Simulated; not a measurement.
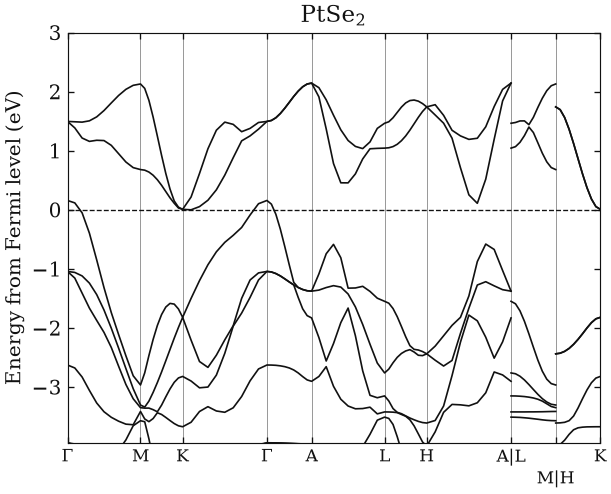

Band structure. Energies are counted from the Fermi level.

Question: What lattice type does the k path imply?

Answer: A hexagonal (primitive) lattice: the path Γ–M–K–Γ–A–L–H–A|L–M|H–K runs through the special points of its Brillouin zone.

Structure: CdI2-type PtSe$_{2}$, space group P-3m1 (No. 164), 3 atoms in the cell, relaxed with r2SCAN+rVV10; a = 3.729 Å, c = 5.277 Å (hexagonal axes).

PBE, built-in PAW set, no spin polarisation, no spin-orbit coupling, 12×12×6 k mesh, 420 eV cutoff, Fermi-Dirac smearing of 0.02 eV.

Question: Is there a gap at the Fermi level?

Answer: A metal: bands cross the Fermi level along this path.

Spin-orbit coupling is left out, which matters for Pt and Se. The bands overlap only a little at an even electron count, and semilocal functionals can close small gaps, so the real material need not be a metal. The cell is at 4 GPa in this functional. Bands are joined in order of energy, so crossings between the computed points show as kinks or gaps.

Time and hardware: the PBE band structure behind this (3 atoms in its input) took 6.8 s (wall time) on 2 threads of Arm Neoverse V1, with a peak memory of 0.42 GiB. The host was shared, so the time is rough. The program was a development build.
